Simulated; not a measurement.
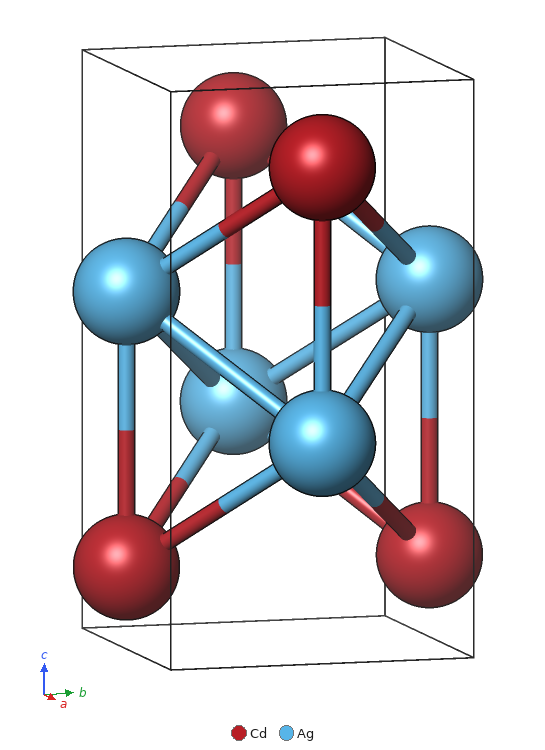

An orthographic ball-and-stick view of the structure, slightly off an axis. Atoms at the boundary of the conventional unit cell (the box) are drawn once for each face, edge or corner they touch. Cell: a = 3.49 Å, b = 3.49 Å, c = 6.46 Å, α = 90.00°, β = 90.00°, γ = 90.00°.

The model was built from a structure type filled with these elements by a generator (whether the compound takes this form wasn't checked). Earlier steps of the study may have refined or changed the cell and positions. A calculation with the program used it as input.

### State composition, symmetry and coordination.

The stoichiometry is CdAg. Space group: P4/nmm (No. 129). Lattice: primitive tetragonal. Content of the cell: 2 Cd, 2 Ag (Z = 2). The neighbours of Cd are five Ag and four Cd (about 2.9 to 3.1 Å to Ag, 3.1 Å to Cd). Each Ag atom is coordinated by five Cd and four Ag (about 2.9 to 3.1 Å to Cd, 2.9 Å to Ag). The bonds build a three-dimensional framework.

Results below were computed with DFT PBE, scalar-relativistic, plane waves, PAW; the settings were a 420 eV plane-wave basis, k-points on a 14×14×8 grid, Gaussian smearing of 0.1 eV, no spin polarisation.

### Is it conducting or gapped at this level?

No gap: in this calculation bands cross the Fermi level.

### Give the Bader charge of each element.

Cd +0.15 e; Ag -0.15 e.

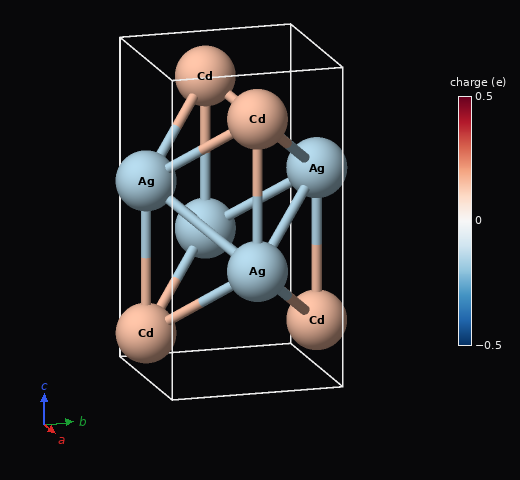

The atoms coloured by those charges. The run's cell of 4 atoms is drawn.

### Is the structure relaxed at this level of theory?

Yes. All forces vanish to within 0.01 eV/Å. The pressure is 0.0 GPa, close to zero.

The PBE single point behind this (4 atoms in its input) took 2.6 min (wall time) on one thread of Arm Neoverse N1, with a peak memory of 0.87 GiB. The command was `dft run input.yaml --threads 1 --pin off --max-ram 2560MiB --backend cpu --events-out ev --progress --plain --runs-dir out`. The host was shared with other jobs. The program was a development build.
